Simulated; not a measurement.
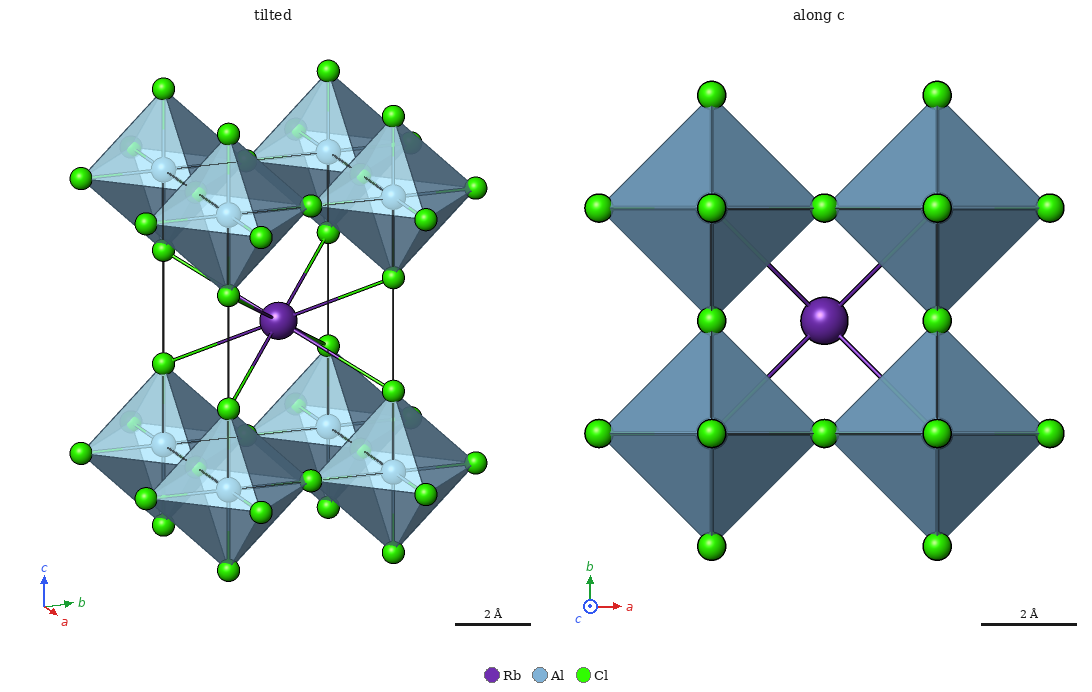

View slightly off an axis and along the c axis, drawn as a polyhedral model. One conventional unit cell is outlined, and atoms on its boundary appear in each equivalent place. A few atoms beyond the faces are included. Cell: a = 4.78 Å, b = 4.78 Å, c = 7.71 Å, α = 90.00°, β = 90.00°, γ = 90.00°.

The model was built from a structure type filled with these elements by a generator (whether the compound takes this form wasn't checked). Earlier steps of the study may have refined or changed the cell and positions. The program was used for an electronic-structure calculation on it.

What can be read from this drawing?

Answer. Formula: RbAlCl$_{4}$. Space group P4/mmm (No. 123), lattice primitive tetragonal. Counting shared atoms by their share gives 1 Rb, 1 Al, 4 Cl, or 6 atoms. The polyhedra are AlCl6 octahedra; they share corners. Around each Rb lie eight Cl in a distorted cubic arrangement at about 3.7 Å. Al is coordinated by six Cl in an octahedral arrangement at about 2.3 to 2.4 Å. Cl takes two kinds of site: 2f with two Al in a linear arrangement at about 2.4 Å; 2g with four Rb and one Al (about 3.7 Å to Rb, 2.3 Å to Al). With all bonds counted the structure is a three-dimensional framework. Leaving out the bonds to Rb, what remains is AlCl4 layers parallel to (001).

Results below were computed with an electronic-structure code, DFT PBE, scalar-relativistic, plane waves, PAW; the settings were wavefunction cutoff 420 eV, k-grid 6×6×4, Gaussian smearing of 0.02 eV, no spin polarisation.

Predict the gap.

Answer. A semiconductor at this level, with a gap of 2.58 eV, indirect.

How charged are the atoms, by the Bader scheme?

Answer. Rb +0.91 e; Al +2.40 e; Cl -0.83 e.

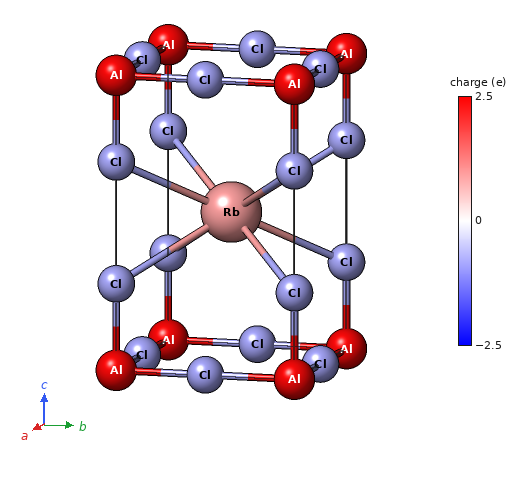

The atoms coloured by those charges. The run's cell of 6 atoms is drawn.

Is this an equilibrium geometry for the method given?

Answer. Yes. The largest force is 0.01 eV/Å. The pressure is 0.0 GPa, close to zero.

Timing: the PBE single point behind this (6 atoms in its input) took 46 s on one thread of AMD EPYC 9R14 (Zen 4), with a peak memory of 0.72 GiB. The command was `dft run input.yaml --threads 1 --pin off --max-ram 2048MiB --backend cpu --events-out ev --progress --plain --runs-dir out`. The host was shared with other jobs. The program was a development build.
